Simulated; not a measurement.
System: fluorite-type PbF2, space group Fm-3m, 3 atoms in the primitive cell, relaxed with r2SCAN.

Space group Fm-3m (No. 225). a = 5.921 Å, b = 5.921 Å, c = 5.921 Å, α = 90.00°, β = 90.00°, γ = 90.00°
| atom | site | symmetry | x | y | z |
| --- | --- | --- | --- | --- | --- |
| Pb | 4a | m-3m | 0.0000 | 0.0000 | 0.0000 |
| F | 8c | -43m | 0.2500 | 0.7500 | 0.7500 |

PBE, built-in PAW set, no spin polarisation, no spin-orbit coupling, 8×8×8 k mesh, 420 eV cutoff, Fermi-Dirac smearing of 0.02 eV.

What will the band structure and density of states look like? The path is Γ–X–U|K–Γ–L–W–X.

The bands leave a gap. The gap along this path is 4.42 eV and indirect, from the valence-band top at W to the conduction-band bottom at X; the smallest direct gap is 4.56 eV, at X. At L the top valence band lies only 0.04 eV lower. The top valence level at W is a single band, not degenerate (spin aside). The direct gaps are 4.56 eV at X, 5.06 eV at L and 6.06 eV at W. Within the window shown, the tallest peak of the filled states lies 1.9 eV under the valence-band top, at about 6.1 states per eV and cell.

Spin-orbit coupling is left out, which matters for Pb. The cell was built by a generator and needn't be a form met in nature.

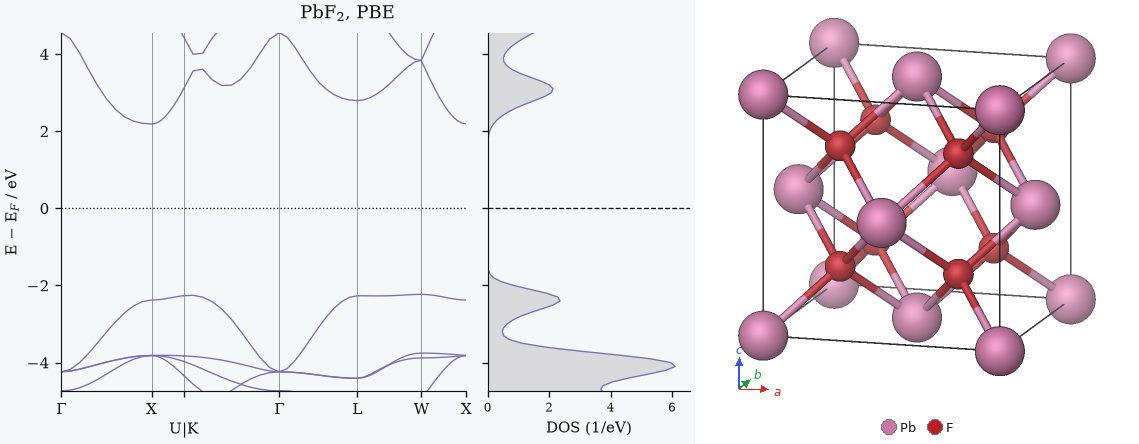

Band structure and density of states, beside the structure. Energies are counted from the Fermi level. The DOS curve is built from the levels of the k mesh with Gaussians 0.55 eV wide, which also blur the band edges; ripples of that width can come from the mesh.

Time and hardware: the PBE band structure behind this (3 atoms in its input) took 3.3 s of wall time on 4 threads of Intel Xeon at 2.5 GHz (Skylake/Cascade Lake). Command: `dft run input.yaml --threads 4 --pin off --max-ram 7372MiB --backend cpu --events-out ev --progress --plain --runs-dir out`. The host was shared, so the time is rough. The program was a development build.
